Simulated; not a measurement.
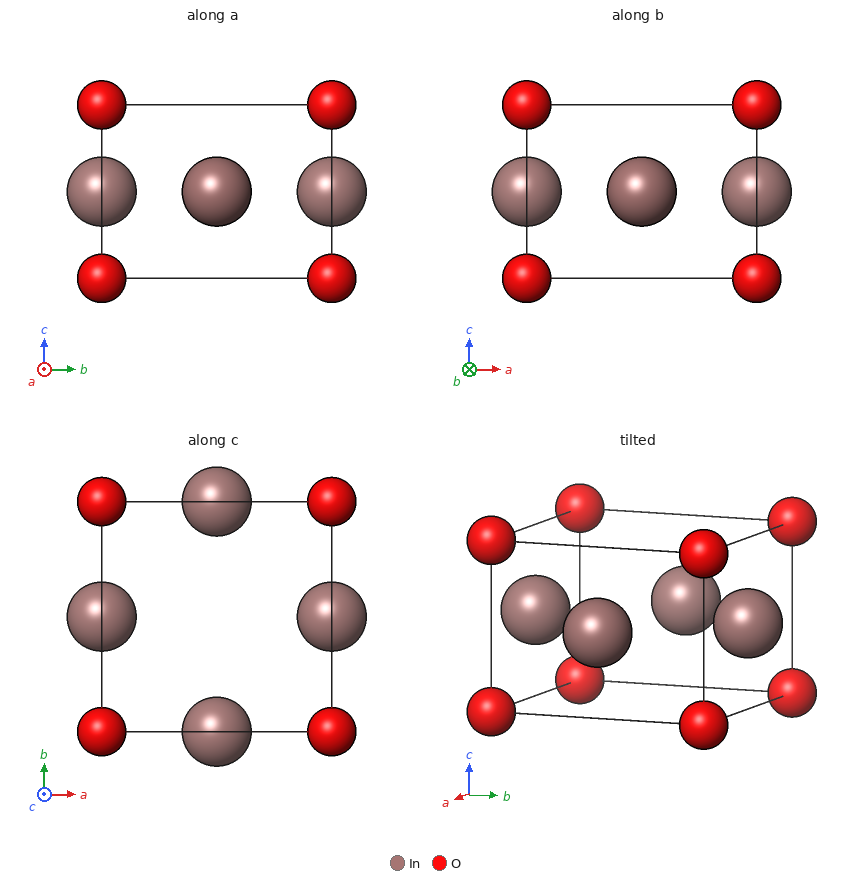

The image is a spheres-only drawing of a crystal, viewed along the a axis, along the b axis, along the c axis and slightly off an axis. The conventional unit cell is drawn as a box.

Lattice parameters: a = 4.312 Å, b = 4.312 Å, c = 3.249 Å, α = 90.00°, β = 90.00°, γ = 90.00°.

Write down what is shown as a table of Wyckoff sites.

Answer. Space group P4/mmm (No. 123).
```tsv
atom	site	x	y	z
In	2e	0.5000	0.0000	0.5000
O	1a	0.0000	0.0000	0.0000
```

Its origin is a structure type filled with these elements by a generator (whether the compound takes this form wasn't checked). Earlier steps of the study may have refined or changed the cell and positions. The program was used for an electronic-structure calculation on it.

The PBE single point behind this (3 atoms in its input) needed 5.6 s of wall time on one thread of Arm Neoverse V2, with a peak memory of 0.33 GiB. The host was shared, and the program was a development build.
